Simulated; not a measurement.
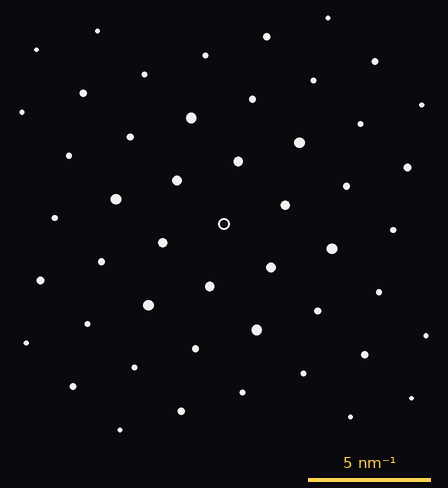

Kinematic zone-axis pattern, calculated for 200 keV electrons with B = 0.5 Å².

It belongs to ZrP, space group P6_3/mmc (No. 194), a = 4.37 Å, c = 5.07 Å (hexagonal axes). Structure: the end point of a relaxation at fixed volume with DFT PBEsol, scalar-relativistic, plane waves, PAW; the starting structure was generated, so it need not be a known form of this composition.

Measure the pattern against the scale bar and name the zone.

Answer. The spots form a hexagonal net with both shortest vectors at d = 3.78 Å, 60.0° apart. They index as 1 -1 0 and 1 0 0, so the zone axis is [001].

List the strongest reflections.

Answer. Strongest reflections with d > 1.16 Å, one of each family (|F|² from tabulated Gaussian fits of the electron scattering factors, times a small damping for the curvature of the Ewald sphere):

```csv
hkl,d (Å),I (strongest = 100)
2 -1 0,2.184,100
1 0 0,3.784,67
3 0 0,1.261,24
2 0 0,1.892,18
3 -1 0,1.430,9
```

Time and hardware: the PBEsol fixed-volume relaxation behind this (4 atoms in its input) took 52 s on 4 threads (processor not recorded). The command was `dft run input.yaml --threads 4 --pin off --max-ram 4096MiB --backend cpu --events-out ev --progress --plain --runs-dir out`. The program was a development build.
